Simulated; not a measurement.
**Rb2ZnBr4: density, localisation and related maps**

Input file:

```
crystal:
  lattice:
    - [-3.14780798, 3.14780798, 6.78914198]
    - [3.14780798, -3.14780798, 6.78914198]
    - [3.14780798, 3.14780798, -6.78914198]
  atoms:
    - { symbol: Rb, position: [0.25, 0.75, 0.5] }
    - { symbol: Rb, position: [0.75, 0.25, 0.5] }
    - { symbol: Zn, position: [0.0, 0.0, 0.0] }
    - { symbol: Br, position: [0.765789, 0.765789, 0.0] }
    - { symbol: Br, position: [0.234211, 0.234211, 0.0] }
    - { symbol: Br, position: [0.0, 0.5, 0.5] }
    - { symbol: Br, position: [0.5, 0.0, 0.5] }
kpoints:
  mp_grid: { grid: [6, 6, 6] }
hamiltonian:
  xc: pbesol
scf:
  occupations: { method: fermi_dirac, width: 0.03 }
relax:
  f_tol: 0.01
  cell: {}
  max_steps: 120
output:
  write_density: true
  write_potential: true
  elf: true
  volumetric_format: npy
```

Run with:

```sh
dft run input.yaml --threads 4 --pin off --max-ram 4608MiB --backend cpu --events-out ev --progress --plain --runs-dir out
```

Below, planes, directions and counts refer to the conventional cell (a = 6.32 Å, b = 6.32 Å, c = 13.14 Å, α = 90.00°, β = 90.00°, γ = 90.00°).

The fields are those of the run's last geometry, not of the input's.

Space group I4/mmm; a cell that goes back to a database of computed crystals (as listed there, or changed since), not necessarily the ambient phase; started from the Li2VF4-139 prototype, which need not be the ambient phase.

Theory: DFT, PBEsol, plane waves, PAW.

The density is the valence pseudo-density of a PAW calculation; it isn't the true density close to the nuclei.

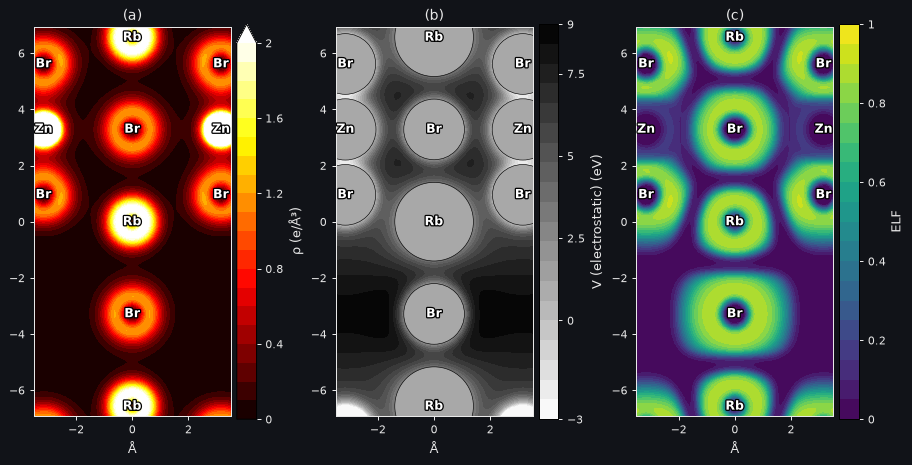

Figure 1. (a) valence charge density (pseudo); (b) electrostatic potential energy of an electron; (c) electron localisation function on the (100) plane of the conventional cell. Grey discs cover the atomic cores in the potential map.

What does the map show?

Atoms in the plane: Rb, Zn and Br.
Zn–Br (2.33 Å): the density is about 0.57 e/Å³ at the midpoint; the ELF is about 0.60 at the midpoint.
Rb–Br (3.28 Å): the density is about 0.11 e/Å³ at the midpoint; the ELF is about 0.10 at the midpoint; a closed-shell, largely ionic contact.
The density dies away to nearly zero in the voids.
The features right at Rb lie inside the PAW spheres, where the map follows smoothed inner orbitals and isn't to be read closely.
Outside the cores the potential energy rises away from the atoms and is highest about 2.0 Å from the nearest atoms; its zero is arbitrary.

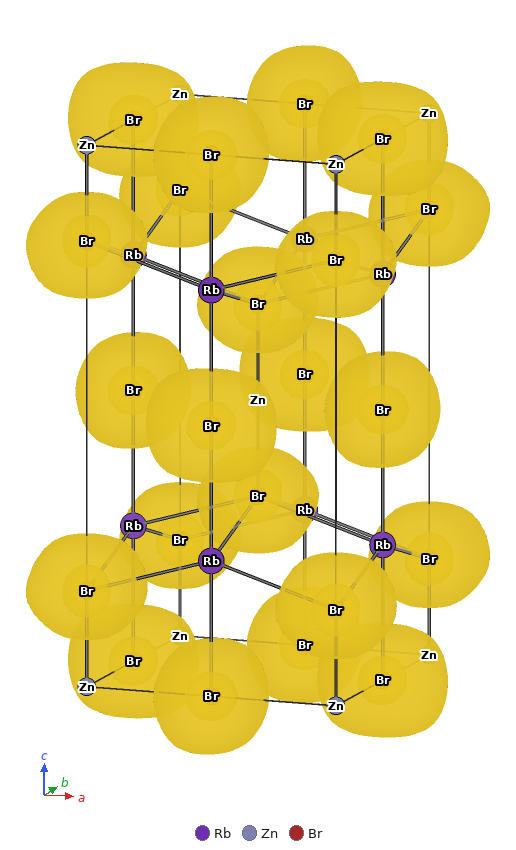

Figure 2. Isosurface of the electron localisation function at 0.65 (yellow), seen slightly off an axis. Core shells and regions of very low density are left out. Sticks mark near contacts.

Where are the electrons localised?

The surface consists of eight regions wrapped around Br (the valence shell of each), counted in one cell of 14 atoms. Any copies at cell faces, edges or corners count once.

Does the calculation make it a metal, or give it a gap?

It is gapped, with a Kohn–Sham gap of 2.1 eV at the computed k-points (the band edges may lie off the mesh, which would make the gap smaller).

The PBEsol relaxation behind this (7 atoms in its input) took 47 s (wall time) on 4 threads of Arm Neoverse V1, with a peak memory of 0.85 GiB. The host was shared with other jobs. The program was a development build.
